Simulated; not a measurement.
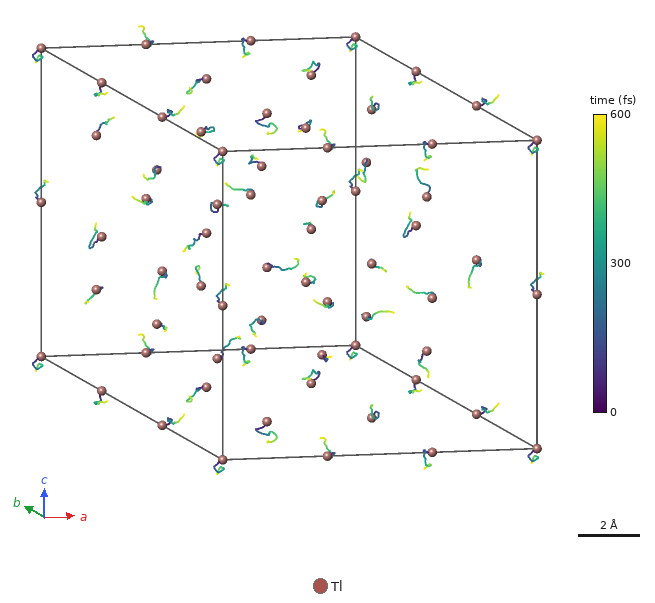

A Born-Oppenheimer molecular dynamics run of a 36-atom cell of Tl, 600 fs long. The cell was cut from the hcp crystal. Lines trace each atom's path, coloured by time; spheres stand at the starting positions. Seen from a free direction in the simulation cell.

All numbers below come from DFT PBEsol, scalar-relativistic, plane waves, PAW. Run with plane-wave cutoff 420 eV; k-point mesh 1 × 1 × 1; Fermi-Dirac smearing 0.1 eV; low-accuracy preset; Langevin thermostat (NVT); set temperature 900 K; time step 3 fs; friction 0.02 per fs.

How do the atoms move?

Answer. Root-mean-square distances from the starting positions over the second half, with the common drift of all atoms taken out: Tl 0.60 Å. The potential energy sinks well below that of the force-free first frame, so the starting arrangement isn't stable at these settings: the atoms shift into a lower-energy one. With so coarse a k-point mesh for this cell that can be an artefact of the sampling. Over the second half the temperature averages 986 K (spread ±154 K). The potential energy still changes at the end, so equilibrium isn't shown. The potential energy in the second half lies on average 59.3 meV per atom below the first frame.

Limits of the set-up: the k-point mesh may be coarse for a cell with partly filled bands; the program's low-accuracy preset was used.

Cost: 13 min on 4 threads of Intel(R) Xeon(R) Platinum 8259CL CPU @ 2.50GHz (Skylake/Cascade Lake) (shared host), peak memory 1.3 GiB.
